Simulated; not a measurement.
GW calculation, with input and output: LiH

- system: LiH (Fm-3m, 2 atoms in the cell)
- method: DFT, PBE, plane waves, PAW, no spin polarisation

The structure was built on a prototype by a generator. The geometry comes from this level: r2SCAN. It belongs to a series of runs on one base structure; here: G0W0 settings. Figures and captions count atoms from 1; the log counts them from 0 in places.

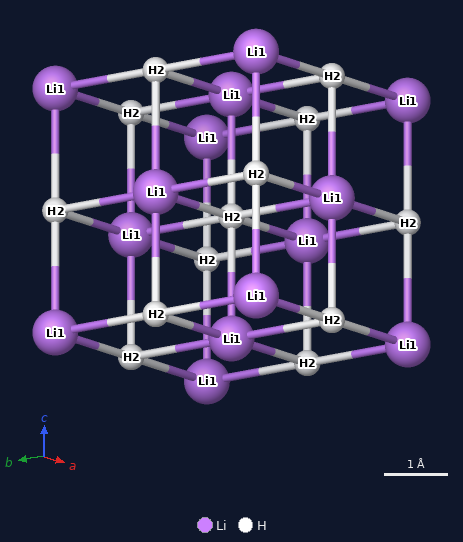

*The structure (ball-and-stick view of the cell 4 times as large as that of the calculation, set on its symmetry axes, seen at an oblique angle; atoms are numbered from 1 in the order of the input).*

Near neighbours in the crystal (not all of them lie inside the picture): Li has 6 H at 2.00 Å; H has 6 Li at 2.00 Å.

## Input file
```yaml
crystal:
  lattice:
    - [0.0, 2.0029948335, 2.0029948335]
    - [2.0029948335, 0.0, 2.0029948335]
    - [2.0029948335, 2.0029948335, 0.0]
  atoms:
    - { symbol: Li, position: [0.0, 0.0, 0.0] }
    - { symbol: H, position: [0.5, 0.5, 0.5] }
kpoints:
  mp_grid: { grid: [4, 4, 4] }
hamiltonian:
  xc: pbe
scf:
  occupations: { method: fixed }
gw:
  n_empty_bands: 60
  ecut_chi: 80
  qp_bands: [v1, c1]
  qp_kpoints: band_edges
  screening: { model: contour_deformation }
  q_mesh: [1, 1, 1]
```

Machine: 4 threads of an x86-64 CPU, shared host.

Run as:
```bash
dft run input.yaml --threads 4 --pin off --max-ram 3686MiB --backend cpu --events-out ev --progress --plain --runs-dir out
```

## What the program printed
```
Engine: dft, x86_64-unknown-linux-gnu
Pseudopotentials: kind: paw
Pseudopotential: Li, paw, valence charge 3, recommended cutoff 420 eV (normal), Li.paw
Pseudopotential: H, paw, valence charge 1, recommended cutoff 420 eV (normal), H.paw
Functional definition: PBE
  parameter kappa = 0.804
  parameter beta = 0.06672455060314922
  exchange = pbe_x(kappa = kappa, mu = beta*pi^2/3)
  correlation = pbe_c(beta = beta)
Crystal: 2 atoms, lattice volume = 16.072 Å³
Basis set: ecut = 420 eV, 331 PW (Γ)
Bands: 6, of which v1, the nominal top of the filled ones, is band 2 counted from 1 (1 counted from 0)
Symmetry: 48 space group operations
Space group: Fm-3m (ITA 225), of the structure as read, at distance tolerance 2.5e-5 Å
k-points: 8 of 64
Non-local potential: Li, projectors of the file, l = 0: 3, l = 1: 2, l = 2: 1
Non-local potential: H, projectors of the file, l = 0: 2, l = 1: 1
PAW form: soft (Blöchl's): semilocal exchange-correlation on the pseudo side does not see the compensation charge
PAW one-centre angular grid: Li, 110 points (default); XC on 64 Gauss nodes
PAW one-centre angular grid: H, 110 points (default); XC on 64 Gauss nodes
Initial density: superposition of atomic densities (neutral atoms: chi_scale 0, normalization atom), corrected by the library's trained network
Initial wavefunctions: pseudopotential atomic-orbital guess
Functional: x = pbe(κ = 0.804, μ = 0.2195149727645171), c = pbe(β = 0.06672455060314922)
SCF iter   1: F=—  HF=-221.377297 eV  |F-HF|=—  |Δ(HF+E_count)|=         —  Δρ=8.62e-4  dr2=9.66e-5  ethr=1.77e-3  ⟨swp⟩=3.6  Hψ=341  notcnv=0  defer=10
preconditioner: auto → none  [insulator: Δε(μ)=2.971 eV  Ē_g=14.109 eV  n_scr=0 (ndim 8)  ℏωp=13.1 eV  f_vac=0.000  ε∞_Penn≈1.9]
SCF iter   2: F=—  HF=-221.377375 eV  |F-HF|=—  |Δ(HF+E_count)|=   7.80e-5  Δρ=4.26e-4  dr2=2.06e-5  ethr=2.41e-6  ⟨swp⟩=2.4  Hψ=135  notcnv=0  defer=12
SCF iter   3: F=—  HF=-221.377413 eV  |F-HF|=—  |Δ(HF+E_count)|=   3.77e-5  Δρ=4.82e-5  dr2=2.08e-7  ethr=5.15e-7  ⟨swp⟩=2.0  Hψ=76  notcnv=0  defer=12
iter 4 did not close the SCF: its close was put off for the readings that it lacked (scf_convergence_deferred on its scf_iter line)
SCF iter   4: F=-221.377413 eV  HF=-221.377413 eV  |F-HF|=1.42e-9  |Δ(HF+E_count)|=   5.04e-7  Δρ=4.27e-6  dr2=1.06e-9  ethr=5.19e-9  ⟨swp⟩=2.0  Hψ=56  notcnv=0  defer=12
iter 5 did not close the SCF: its close was put off for the readings that it lacked (scf_convergence_deferred on its scf_iter line)
SCF iter   5: F=-221.377413 eV  HF=-221.377413 eV  |F-HF|=5.94e-11  |Δ(HF+E_count)|=   1.68e-9  Δρ=6.53e-7  dr2=2.26e-11  ethr=2.65e-11  ⟨swp⟩=2.4  Hψ=59  notcnv=0  defer=12
SCF iter   6: F=-221.377413 eV  HF=-221.377413 eV  |F-HF|=0.00e0  |Δ(HF+E_count)|=  6.62e-11  Δρ=1.40e-8  dr2=1.26e-14  ethr=1.00e-12  ⟨swp⟩=3.2  Hψ=241  notcnv=0
SCF 1 converged in 6 iterations: F = -221.377413 eV  dr2 = 1.26e-14
  greatest PAW one-centre occupation: 1.000 electrons in one spin orbital (limit 2), on the Li atom at site 0 (counted from 0), in its partial waves of l = 0
```

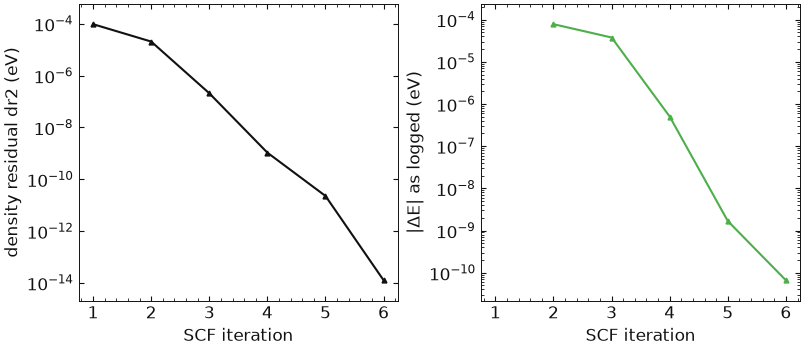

*Convergence of the self-consistent field: density residual dr2 and size of the energy change against the SCF iteration.*

The residual falls at every step.

```
NSCF: frozen V_eff on 8 k-points
G₀W₀ screening: q 1/1
G₀W₀ self-energy: k 1/3
G₀W₀ self-energy: k 2/3
G₀W₀ self-energy: k 3/3
NSCF: frozen V_eff on 1 k-points
SCF converged after 6 iterations
Free energy (F): -221.377413 eV
Harris-Foulkes:  -221.377413 eV  (|F-HF|=0.00e0)
Internal energy: -221.377413 eV  (E = F + TS)
E sigma→0 (E₀):  -221.377413 eV
Fermi energy:    0.764977 eV
--- Per-component energies (eV) ---
  E_band       = -90.123193
  E_kinetic    = 36.068731
  E_local      = -124.574566  (includes V_loc(G=0)·N_el)
  E_nonlocal   = -31.723211
  E_hartree    = 34.811838
  E_xc         = -20.253439
  E_vxc        = -26.146526  (∫ρ·V_xc dr)
  E_paw        = -21.552274  (= ΣΔE_a)
  E_vpaw       = -13.370129  (= ΣTr[D̂ρ^β])
  E_aug_tail   = -0.001169  (compensation charges beyond the density's cutoff)
  E_ewald      = -94.153324
  E_smearing   = -0.000000  (= −TS)
  E_closure    = 0.000000  (closes the sum)
  Σ components = -221.377413   (vs F -221.377413, Δ=0.00e0)
--- Band table (eV; the first three rows and the last of 8) ---
  k-point 0: bands = ["-43.5310", "-4.6889", "16.8832", "18.6492", "18.6492", "18.6492"]
  k-point 1: bands = ["-43.5077", "-3.6210", "10.4837", "15.8474", "17.4038", "17.4038"]
  k-point 2: bands = ["-43.4844", "-1.8704", "5.6628", "14.4414", "17.2601", "17.2601"]
  k-point 7: bands = ["-43.4700", "0.5348", "6.0264", "6.0264", "12.5520", "18.4102"]
--- G₀W₀: contour deformation, 6 samples at zero and on the imaginary axis and 2 off it, 1 q-point, 60 empty bands' worth ---
  eigenvalues of the whole cell's RPA ε∞ on this k-mesh (on a slab, of 1 + 4πα/V) = 5.4142, 5.4142, 5.4142; static W/v taken at q = 0 is 0.184700
  bands read: the sum over 62 bands ends inside a degenerate multiplet in 2 slots, whose members it reads at an even weight; the widest, k=0: bands 61 to 63 (counted from 1) at 2/3 each
  gw.qp_kpoints: band_edges: 3 of 8 stored k-points solved, in 1 pass; an edge of the gap read off the rows below is read off those points alone
    valence top: of the k-points left out ik 4 came nearest to being solved in a further pass, in band 2 (counted from 1, as in the quasiparticle table): it holds the edge there only if its correction is more favourable than any solved in that band by at least 1.553 eV; those differ by 0.185 eV
    conduction bottom: of the k-points left out ik 4 came nearest to being solved in a further pass, in band 3 (counted from 1, as in the quasiparticle table): it holds the edge there only if its correction is more favourable than any solved in that band by at least 2.367 eV; those differ by 0.095 eV
  `?` marks the rows in doubt; gw_qp.tsv's column doubts and the gw_qp event give each row's grounds
    ik  band        ε_KS         Σx   Σc(E_QP)       V_xc       Z   E_QP_lin       E_QP  E_QP is
     2     2     -1.8704   -18.4385     7.0101   -10.1665  0.6092    -3.2420    -3.1322  root ?
     2     3      5.6628    -1.9005    -7.1499    -8.6484  0.6163     5.2683     5.2608  root
     6     2      0.7650   -20.6236     7.6970   -11.4802  0.6009    -0.8357    -0.6814  root ?
     6     3      3.7370    -0.9764    -7.1500    -7.7450  0.6163     3.3624     3.3556  root
     7     2      0.5348   -20.2025     7.5671   -11.2414  0.6018    -0.9997    -0.8592  root ?
     7     3      6.0264    -1.1644    -7.0960    -7.7840  0.6157     5.5605     5.5500  root
```

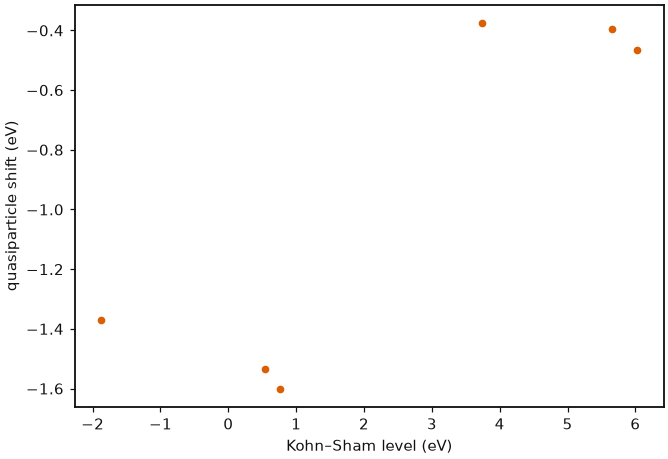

*Quasiparticle corrections (linearised) against the Kohn–Sham levels, for the bands and k-points computed.*

On this mesh the gap goes from 2.97 to 4.04 eV.

## Summary

```json
{"quantity": "outcome", "value": "converged"}
{"quantity": "space group (tolerance 0.01 Å)", "value": "Fm-3m (225)"}
{"quantity": "electrons treated", "value": "4"}
{"quantity": "free energy", "value": "−221.3774 eV"}
{"quantity": "Fermi energy", "value": "0.765 eV"}
{"quantity": "gap on the k-point mesh", "value": "2.97 eV"}
{"quantity": "quasiparticle gap on the mesh", "value": "4.04 eV"}
{"quantity": "wall time", "value": "1.1 s (CPU time 1.8 s)"}
{"quantity": "peak memory", "value": "0.28 GiB"}
```

## Remarks

Settings noted for this run: G0W0 settings. The GW levels are not extrapolated in basis or mesh. The k-point mesh may be coarse for a cell of this size, so the results may not be converged.
